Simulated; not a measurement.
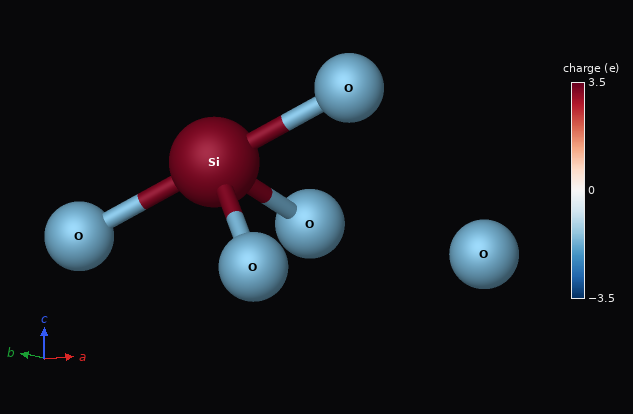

Ball-and-stick drawing of the structure, looking from the side at a slight tilt. The cell isn't outlined and the vacuum is left out. The atoms of this SiO2 cell are coloured by their Bader charge.

Level of theory and settings: unnamed code, DFT PBE, scalar-relativistic, plane waves, PAW, plane-wave cutoff 420 eV, 12×12×1 k-mesh, Gaussian smearing of 0.02 eV, no spin polarisation.

**What charges do the elements carry?**

Most positive: Si; most negative: O. Charges: about Si +3.2 e; O -1.6 e.

The initial geometry was a structure type filled with these elements by a generator (whether the compound takes this form wasn't checked). Earlier steps of the study may have refined or changed the cell and positions. It was the input of a calculation with the program.

Timing: the PBE single point behind this (3 atoms in its input) took 32 s on one thread of AMD EPYC 7R43 (Zen 3), with a peak memory of 0.45 GiB. The host was shared with other jobs. The program was a development build.
